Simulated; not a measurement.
HfS2: band-structure calculation

HfS2 (P-3m1, 3 atoms in the cell), computed with DFT, PBE, plane waves, PAW, no spin polarisation.

The structure was built on a prototype by a generator. The geometry comes from this level: r2scan-rvv10 (a point of a series of strains). It belongs to a series of runs on one base structure; here: uniaxial_z strain -1.0%. Figures and captions count atoms from 1; the log counts them from 0 in places.

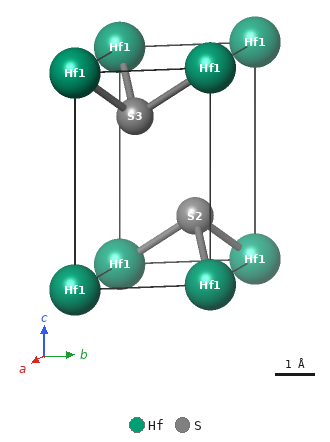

Figure 1. The input geometry (ball-and-stick view of the cell of the calculation, seen slightly off an axis; atoms are numbered from 1 in the order of the input). An atom can appear more than once, as a periodic image. Near neighbours in the periodic cell (some may lie outside the picture): Hf has 6 S at 2.54 Å; S has 3 Hf at 2.54 Å.

## Input
```yaml
crystal:
  lattice:
    - [3.6302959585, 0.0, 0.0]
    - [-1.8151479792, 3.1439285233, 0.0]
    - [0.0, 0.0, 5.8195745691]
  atoms:
    - { symbol: Hf, position: [0.0, 0.0, 0.0] }
    - { symbol: S, position: [0.3333333333, 0.6666666667, 0.2467523507] }
    - { symbol: S, position: [0.6666666667, 0.3333333333, 0.7532476493] }
kpoints:
  mp_grid: { grid: [12, 12, 4] }
  band_path:
    path:
      - [0.0, 0.0, 0.0]
      - [0.5, 0.0, 0.0]
      - [0.3333333333, 0.3333333333, 0.0]
      - [0.0, 0.0, 0.5]
      - [0.5, 0.0, 0.5]
      - [0.3333333333, 0.3333333333, 0.5]
      - [0.0, 0.25, 0.25]
      - [-0.078125, 0.036458, 0.0]
      - [0.0, 0.5, 0.5]
    npoints: 1
hamiltonian:
  xc: pbe
scf:
  occupations: { method: fermi_dirac, width: 0.02 }
  n_extra_bands: 4
output:
  forces: true
  stress: true
  eigenvalues: true
  write_density: true
  write_potential: true
  elf: true
  volumetric_format: npy
```

Hardware: 2 threads of AMD EPYC (Zen 3), 144 GiB of memory available, shared host.

Run as:
```bash
dft run input.yaml --threads 2 --pin off --max-ram 20275MiB --backend cpu --events-out ev --progress --plain --runs-dir out
```

## Output
```
scf.n_extra_bands = 4 over 19 filled bands (N_el = 38.0): the run solves 23 bands
Engine: dft, x86_64-unknown-linux-gnu
Pseudopotentials: kind: paw
Pseudopotential: Hf, paw, valence charge 26, recommended cutoff 420 eV (normal), Hf.paw
Pseudopotential: S, paw, valence charge 6, recommended cutoff 420 eV (normal), S.paw
Functional definition: PBE
  parameter kappa = 0.804
  parameter beta = 0.06672455060314922
  exchange = pbe_x(kappa = kappa, mu = beta*pi^2/3)
  correlation = pbe_c(beta = beta)
Crystal: 3 atoms, lattice volume = 66.421 Å³
Basis set: ecut = 420 eV, 1279 PW (Γ), exchange–correlation on 50×50×80 points (8 copies of the dense FFT grid, shifted against one another)
Bands: 23, of which v1, the nominal top of the filled ones, is band 19 counted from 1 (18 counted from 0)
Symmetry: 12 space group operations
Space group: P-3m1 (ITA 164), of the structure as read, at distance tolerance 4.0e-5 Å
k-points: 69 of 576
Non-local potential: Hf, projectors of the file, l = 0: 3, l = 1: 2, l = 2: 2, l = 3: 3
Non-local potential: S, projectors of the file, l = 0: 2, l = 1: 2, l = 2: 2
PAW form: soft (Blöchl's): semilocal exchange-correlation on the pseudo side does not see the compensation charge
PAW one-centre angular grid: Hf, 590 points (default); XC on 64 Gauss nodes
PAW one-centre angular grid: S, 110 points (default); XC on 64 Gauss nodes
Initial density: superposition of atomic densities (neutral atoms: chi_scale 0, normalization atom), corrected by the library's trained network
Initial wavefunctions: pseudopotential atomic-orbital guess
Functional: x = pbe(κ = 0.804, μ = 0.2195149727645171), c = pbe(β = 0.06672455060314922)
SCF iter   1: F=—  HF=-17530.161303 eV  |F-HF|=—  |Δ(HF+E_count)|=         —  Δρ=1.44e-3  dr2=6.82e-4  ethr=1.77e-3  ⟨swp⟩=6.0  Hψ=6769  notcnv=0
preconditioner: auto → Resta (q_TF=auto, 2.486 Å⁻¹)  ε∞=5.5  [insulator: Δε(μ)=0.981 eV  Ē_g=11.742 eV  σ=0.020 eV  W_gap=1.00  n_scr=22 (ndim 8)  ℏωp=25.0 eV  f_vac=0.061  D(μ)=0.00/eV (n_scr^D=0)  ε∞_Penn≈5.5]
SCF iter   2: F=—  HF=-17530.160888 eV  |F-HF|=—  |Δ(HF+E_count)|=   4.16e-4  Δρ=8.53e-4  dr2=2.60e-4  ethr=1.80e-6  ⟨swp⟩=2.7  Hψ=3568  notcnv=0
SCF iter   3: F=—  HF=-17530.161216 eV  |F-HF|=—  |Δ(HF+E_count)|=   3.28e-4  Δρ=1.66e-4  dr2=5.03e-5  ethr=6.83e-7  ⟨swp⟩=2.0  Hψ=2715  notcnv=0
SCF iter   4: F=—  HF=-17530.161280 eV  |F-HF|=—  |Δ(HF+E_count)|=   6.41e-5  Δρ=9.52e-5  dr2=1.68e-5  ethr=1.32e-7  ⟨swp⟩=2.8  Hψ=3267  notcnv=0
SCF iter   5: F=—  HF=-17530.161285 eV  |F-HF|=—  |Δ(HF+E_count)|=   4.65e-6  Δρ=7.06e-5  dr2=5.51e-6  ethr=4.41e-8  ⟨swp⟩=2.0  Hψ=2562  notcnv=0
SCF iter   6: F=—  HF=-17530.161284 eV  |F-HF|=—  |Δ(HF+E_count)|=   5.29e-7  Δρ=1.73e-5  dr2=2.56e-7  ethr=1.45e-8  ⟨swp⟩=2.0  Hψ=2598  notcnv=0
SCF iter   7: F=-17530.161285 eV  HF=-17530.161285 eV  |F-HF|=1.91e-8  |Δ(HF+E_count)|=   5.86e-7  Δρ=5.97e-6  dr2=3.69e-8  ethr=2.63e-10  ⟨swp⟩=9.4  Hψ=11685  notcnv=0
SCF 1 converged in 7 iterations: F = -17530.161285 eV  dr2 = 3.69e-8
  greatest PAW one-centre occupation: 0.999 electrons in one spin orbital (limit 2), on the Hf atom at site 0 (counted from 0), in its partial waves of l = 0
```

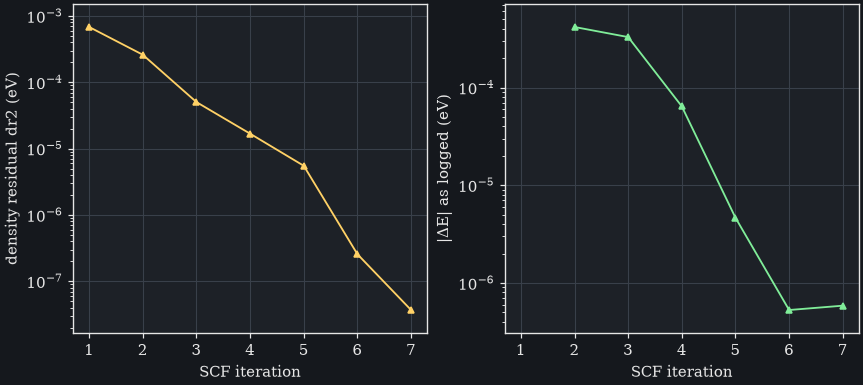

Figure 2. Convergence of the self-consistent field: density residual dr2 and size of the energy change against the SCF iteration. The residual falls at every step.

```
NSCF: frozen V_eff on 9 k-points
SCF converged after 7 iterations
Free energy (F): -17530.161285 eV
Harris-Foulkes:  -17530.161285 eV  (|F-HF|=1.91e-8)
Internal energy: -17530.161285 eV  (E = F + TS)
E sigma→0 (E₀):  -17530.161285 eV
Fermi energy:    9.766014 eV
--- Per-component energies (eV) ---
  E_band       = -203.949314
  E_kinetic    = 634.873591
  E_local      = -8126.432995  (includes V_loc(G=0)·N_el)
  E_nonlocal   = -1186.810968
  E_hartree    = 3750.221770
  E_xc         = -494.307527
  E_vxc        = -441.075025  (∫ρ·V_xc dr)
  E_paw        = -8127.471255  (= ΣΔE_a)
  E_vpaw       = 1415.058046  (= ΣTr[D̂ρ^β])
  E_aug_tail   = 0.000002  (compensation charges beyond the density's cutoff)
  E_ewald      = -3980.233902
  E_smearing   = -0.000000  (= −TS)
  E_closure    = 0.000000  (closes the sum)
  Σ components = -17530.161285   (vs F -17530.161285, Δ=0.00e0)
--- Forces (eV/Å), atoms counted from 1 ---
  atom   1  Hf     0.00000000     0.00000000     0.00000000
  atom   2  S      0.00000000     0.00000000     0.12803231
  atom   3  S     -0.00000000    -0.00000000    -0.12803231
  max |Σ_I F_I| component: 9.25e-18 eV/Å
--- Stress (GPa, compression-positive) ---
        1.938962       0.000000      -0.000000
        0.000000       1.938962      -0.000000
       -0.000000      -0.000000       3.108511
  P = ⅓ Tr σ = 2.3288 GPa (23.288 kbar)
--- Band table (eV; the first three rows and the last of 69) ---
  k-point 0: bands = ["-52.8236", "-21.5144", "-21.4001", "-21.4001", "-3.9802", "-2.9487", "-2.7814", "-2.7625", "-2.7625", "-2.7541", "-2.7541", "-2.7406", "-2.0186", "4.3705", "6.3426", "6.3426", "9.0935", "9.0935", "9.2620", "11.1393", "11.1393", "11.7942", "14.5661"]
  k-point 1: bands = ["-52.8236", "-21.5146", "-21.4001", "-21.4001", "-3.8691", "-2.9828", "-2.7814", "-2.7625", "-2.7625", "-2.7541", "-2.7541", "-2.7406", "-2.1878", "4.8492", "6.3649", "6.3649", "8.3570", "9.0179", "9.0179", "11.1149", "11.1149", "11.9759", "14.7926"]
  k-point 2: bands = ["-52.8236", "-21.5147", "-21.4001", "-21.4001", "-3.7220", "-3.0504", "-2.7814", "-2.7625", "-2.7625", "-2.7540", "-2.7540", "-2.7406", "-2.3538", "5.5764", "6.3879", "6.3879", "7.3367", "8.9441", "8.9441", "11.0901", "11.0901", "12.0492", "15.0450"]
  k-point 68: bands = ["-52.8163", "-21.5354", "-21.5354", "-21.4711", "-2.8666", "-2.8666", "-2.7697", "-2.7668", "-2.7620", "-2.7620", "-2.7458", "-2.2621", "-2.2621", "5.4200", "5.4200", "5.4432", "6.9399", "7.3784", "7.3784", "11.9379", "12.5146", "12.5146", "15.4501"]
```

## File bands.tsv
```
# k_distance	band_0	band_1	band_2	band_3	band_4	band_5	band_6	band_7	band_8	band_9	band_10	band_11	band_12	band_13	band_14	band_15	band_16	band_17	band_18	band_19	band_20	band_21	band_22
# fermi_ev = 9.766014
# lock_threshold_ev = 1e-6
# [0, 0, 0] at k_distance = 0.000000
# [0.5, 0, 0] at k_distance = 0.999257
# [0.3333333333, 0.3333333333, 0] at k_distance = 1.576178
# [0, 0, 0.5] at k_distance = 2.850059
# [0.5, 0, 0.5] at k_distance = 3.849316
# [0.3333333333, 0.3333333333, 0.5] at k_distance = 4.426237
# [0, 0.25, 0.25] at k_distance = 5.235756
# [-0.078125, 0.036458, 0] at k_distance = 5.823970
# [0, 0.5, 0.5] at k_distance = 6.972293
# levels_relative_to = fermi_ev
# free_energy_ev = -17530.161285
# largest_residual_norms_ev = 9.796e-4 3.804e-4 5.995e-4 3.960e-4 7.459e-4 1.091e-3 1.325e-3 2.210e-3 1.289e-3 1.283e-3 1.496e-3 1.247e-3 2.027e-3 1.438e-3 1.790e-3 1.807e-3 1.392e-3 1.666e-3 1.727e-3 6.143e-4 8.716e-4 8.124e-4 1.408e-3
0.000000	-62.589598	-31.280447	-31.166109	-31.166109	-13.746234	-12.714757	-12.547391	-12.528495	-12.528495	-12.520091	-12.520091	-12.506598	-11.784653	-5.395480	-3.423380	-3.423380	-0.672555	-0.672555	-0.503996	1.373282	1.373282	2.028233	4.800073
0.999257	-62.583108	-31.361783	-31.241399	-31.210549	-12.694037	-12.536824	-12.533143	-12.531360	-12.520939	-12.513933	-12.511587	-12.441470	-11.869660	-5.477738	-3.440066	-3.119150	-3.086578	-2.582033	-1.954660	0.622453	3.438052	3.457503	5.707780
1.576178	-62.582295	-31.301408	-31.301408	-31.236940	-12.632712	-12.632712	-12.535713	-12.532862	-12.528160	-12.528160	-12.511833	-12.025954	-12.025954	-4.664055	-4.140541	-4.140541	-2.760146	-2.760146	-2.224421	1.957091	3.110019	3.110019	5.071069
2.850059	-62.589598	-31.280731	-31.166100	-31.166100	-13.488002	-12.816405	-12.547418	-12.528535	-12.528535	-12.520038	-12.520038	-12.506591	-12.119804	-4.189647	-3.378084	-3.378084	-2.429268	-0.821921	-0.821921	1.324061	1.324061	2.283202	5.279028
3.849316	-62.583107	-31.361734	-31.241551	-31.210533	-12.675072	-12.536871	-12.534139	-12.532743	-12.531355	-12.520840	-12.513935	-12.511598	-11.762070	-5.605520	-4.119398	-3.262681	-2.944717	-1.670227	-1.438227	0.484451	3.420653	3.503566	5.106781
4.426237	-62.582295	-31.301377	-31.301377	-31.237086	-12.632663	-12.632663	-12.535762	-12.532836	-12.528021	-12.528021	-12.511840	-12.028121	-12.028121	-4.346020	-4.346020	-4.322829	-2.826087	-2.387618	-2.387618	2.171879	2.748590	2.748590	5.684101
5.235756	-62.586354	-31.266919	-31.259286	-31.188387	-13.079115	-12.687488	-12.542095	-12.526496	-12.522663	-12.521567	-12.516812	-12.473361	-12.005237	-4.724530	-3.783385	-3.204382	-3.195090	-1.535013	-0.920433	0.954322	2.628438	3.240495	4.436887
5.823970	-62.589309	-31.278733	-31.174989	-31.168133	-13.694082	-12.710950	-12.546918	-12.527873	-12.526386	-12.520579	-12.520213	-12.507649	-11.798210	-5.328221	-3.485242	-3.393885	-1.035273	-0.826057	-0.497022	1.448367	1.506122	2.110335	4.528038
6.972293	-62.583107	-31.361734	-31.241551	-31.210533	-12.675072	-12.536871	-12.534139	-12.532743	-12.531355	-12.520840	-12.513935	-12.511598	-11.762070	-5.605520	-4.119398	-3.262681	-2.944717	-1.670227	-1.438227	0.484451	3.420653	3.503566	5.106781
```

## File v_z.tsv
```
# z_ang	v_es[eV]	v_tot[eV]
# format = dft-planar-average/11
# xc	pbe
# density_cutoff_ev	1680
# datasets	Hf=:simpson_from_first_knot:soft	S=:simpson_from_first_knot:soft
# lattice	3.630295958	-0.000000000	0.000000000
# lattice	-1.815147979	3.143928523	0.000000000
# lattice	0.000000000	0.000000000	5.819574569
# sites	3
# site	72	0.000000000	0.000000000	0.000000000
# site	16	0.000000000	2.095952349	1.435993705
# site	16	1.815147979	1.047976174	4.383580864
0.000000	-8.221074e-1	-1.385458e1
0.145489	-6.513835e-1	-1.354722e1
0.290979	-1.210846e-1	-1.266071e1
0.436468	7.847696e-1	-1.133036e1
0.581957	1.893346e0	-9.864919e0
0.727447	2.714144e0	-8.770242e0
0.872936	3.010448e0	-8.246310e0
1.018426	3.056064e0	-8.125429e0
1.163915	3.242821e0	-8.035960e0
1.309404	3.652511e0	-7.709697e0
1.454894	4.195033e0	-7.047517e0
1.600383	4.890354e0	-5.948779e0
1.745872	5.882749e0	-4.316617e0
1.891362	7.399669e0	-2.059413e0
2.036851	9.419327e0	7.005965e-1
2.182340	1.144428e1	3.511898e0
2.327830	1.292291e1	5.801932e0
2.473319	1.379931e1	7.442939e0
2.618809	1.431043e1	8.592914e0
2.764298	1.458044e1	9.267952e0
2.909787	1.466452e1	9.485128e0
3.055277	1.458044e1	9.267952e0
3.200766	1.431043e1	8.592914e0
3.346255	1.379931e1	7.442939e0
3.491745	1.292291e1	5.801932e0
3.637234	1.144428e1	3.511898e0
3.782723	9.419327e0	7.005965e-1
3.928213	7.399669e0	-2.059413e0
4.073702	5.882749e0	-4.316617e0
4.219192	4.890354e0	-5.948779e0
4.364681	4.195033e0	-7.047517e0
4.510170	3.652511e0	-7.709697e0
4.655660	3.242821e0	-8.035960e0
4.801149	3.056064e0	-8.125429e0
4.946638	3.010448e0	-8.246310e0
5.092128	2.714144e0	-8.770242e0
5.237617	1.893346e0	-9.864919e0
5.383106	7.847696e-1	-1.133036e1
5.528596	-1.210846e-1	-1.266071e1
5.674085	-6.513835e-1	-1.354722e1
```

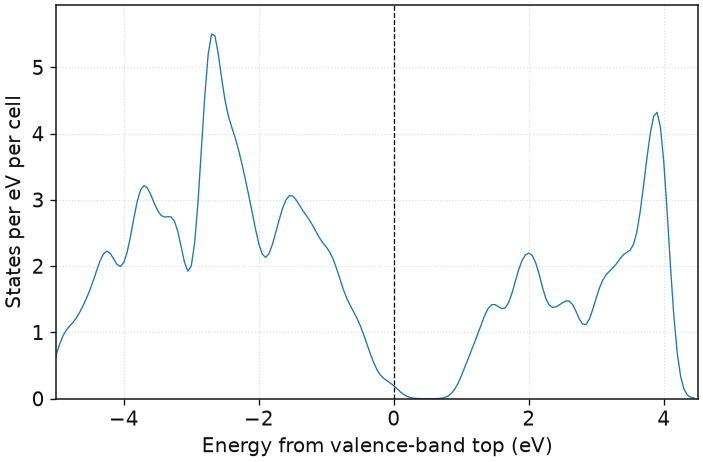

Figure 3. Density of states (the curve is built from the levels of the k mesh with Gaussians 0.3 eV wide, which also blur the band edges), with energies from the valence-band top. There is a gap of 0.98 eV on the k-point mesh. Small ripples come from the finite k-point mesh.

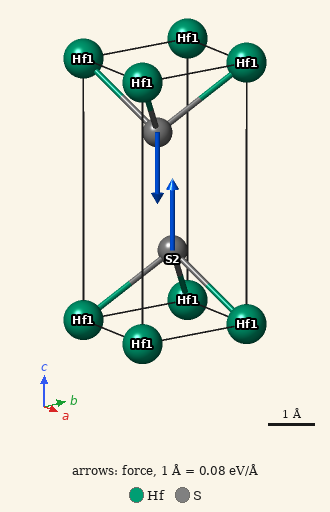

Figure 4. Forces on the atoms as blue arrows (ball-and-stick view of the cell of the calculation, seen slightly off an axis; atoms are numbered from 1 in the order of the input). The largest act on S2, S3 (0.13 eV/Å). The geometry is not a stationary point of this energy.

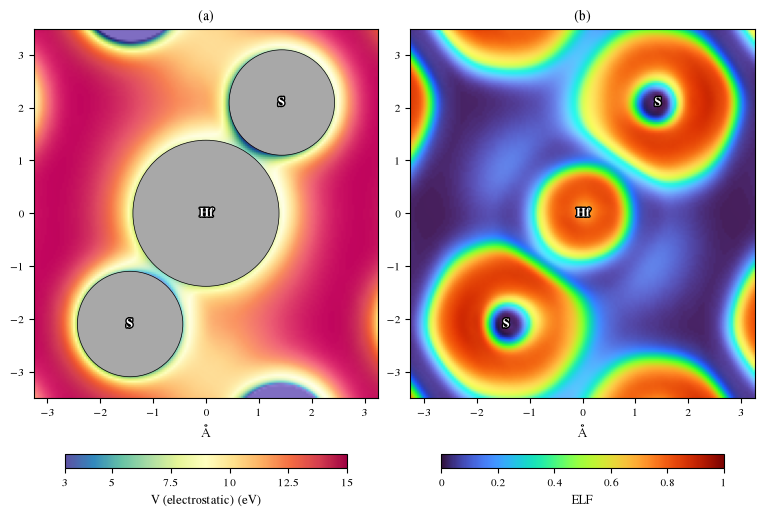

Figure 5. (a) electrostatic potential energy of an electron; (b) electron localisation function on the (110) plane of the conventional cell. Grey discs, where drawn, cover atomic cores. The section cuts through Hf and S sites. Hf–S (2.54 Å): the ELF is about 0.40 at the midpoint. The strong features right at Hf lie inside the PAW spheres (semicore, d or f shells) and say nothing about bonding. Outside the cores the potential energy rises away from the atoms and is highest about 2.2 Å from the nearest atoms; outside the discs it spans about 11 eV, and its zero is arbitrary. The fields are those of the smooth PAW valence density.

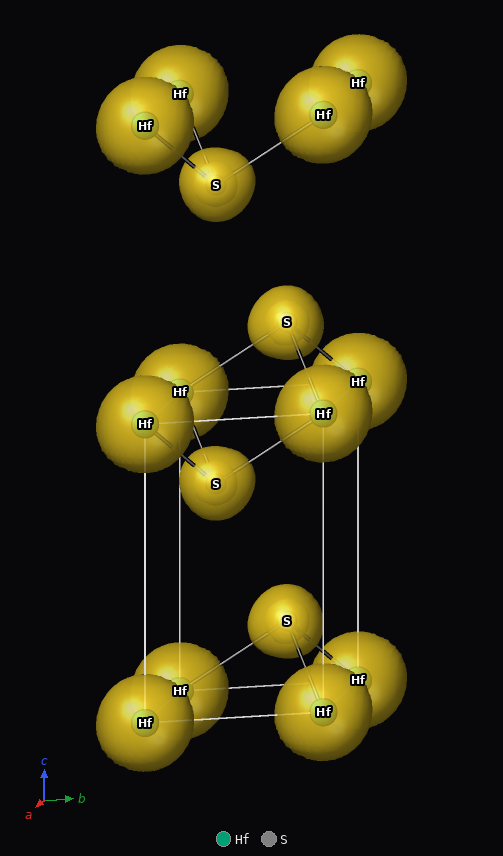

Figure 6. Isosurface of the valence charge density (pseudo) at 1 e/Å³ (yellow), seen slightly off an axis. Sticks mark near contacts. The outline is the cell set on symmetry axes. At this value the density breaks into separate islands; it holds about 65 % of the electrons treated as valence (semicore included). It is pinched off along the Hf–S (2.54 Å) contacts. On the grid the lowest density along these lines, outside the cores, is 0.46 e/Å³ (Hf–S, 2.54 Å).

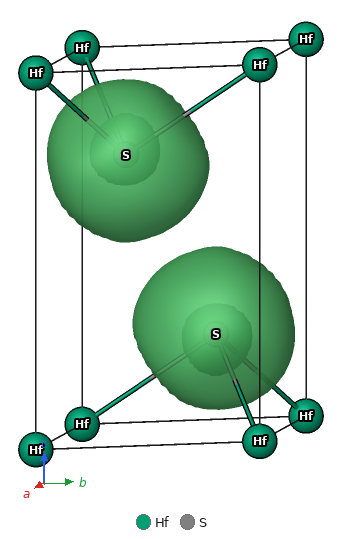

Figure 7. Isosurface of the electron localisation function at 0.7 (green), seen slightly off an axis. Core shells and regions of very low density are left out. Sticks mark near contacts. The outline is the cell set on symmetry axes. Values along some short contacts: Hf–S (2.54 Å): the ELF is about 0.40 at the midpoint.

## Results in brief

- outcome: converged
- space group (tolerance 0.01 Å): P-3m1 (164)
- electrons treated: 38
- free energy: −17530.1613 eV
- Fermi energy: 9.766 eV
- gap on the k-point mesh: 0.98 eV
- pressure: 2.33 GPa
- largest force (length of the vector): 0.128 eV/Å
- wall time: 2.5 s (CPU time 4.7 s)
- peak memory: 0.61 GiB

Spin–orbit coupling is left out, which matters for Hf.
